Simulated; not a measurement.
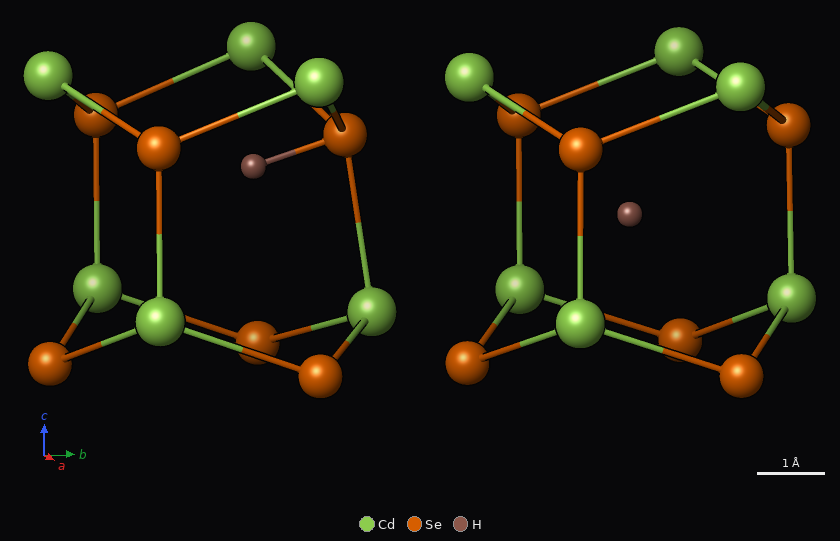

Two geometries of a defect cell of composition Cd₄₈Se₄₈H (cell charge +1), drawn at one scale. One is the start of a relaxation, the other its converged end. The picture is a ball-and-stick view of the atoms within 5.0 Å of the atom that moves most (axes of the cell of the calculation (origin shifted)), seen slightly off an axis.

All numbers below come from DFT, PBEsol, PAW, plane waves. Set-up: plane-wave cutoff 420 eV; k-point mesh 1 × 1 × 1; mesh shifted by (0.25, 0.25, 0.25); no spin polarisation; atoms relaxed in a fixed cell; force threshold 0.03 eV/Å; at most 80 steps.

Which of the two is the end point?

The left one is the relaxed one. The energy falls by 2.513 eV per cell of the calculation in 12 geometry steps. The largest force component goes from 0.54 to 0.0089 eV/Å. The largest move is that of the H atom, 0.98 Å along [0 1 1]. Largest moves by element: H 0.98 Å, Cd 0.58 Å, Se 0.39 Å. The lattice vectors keep their values. Some distances before and after: H–Se 2.779 → 1.489 Å, Cd–Se 2.602 → 2.741 Å, Cd–Se 2.624 → 2.740 Å, Cd–Se 2.696 → 2.612 Å. New near contacts form: H–Se (2.78 → 1.49 Å). Bond angles that change, for instance: Cd–Se–Cd 110.2° → 116.6°, Cd–Se–Cd 110.3° → 116.5°. The run took 51 s on 1 × NVIDIA GB300 Max-Q with 8 threads of Arm Neoverse-V2, peak memory 3 GiB.

Limits of the set-up: the cell is charged, on a uniform background, and energies carry no finite-size correction.
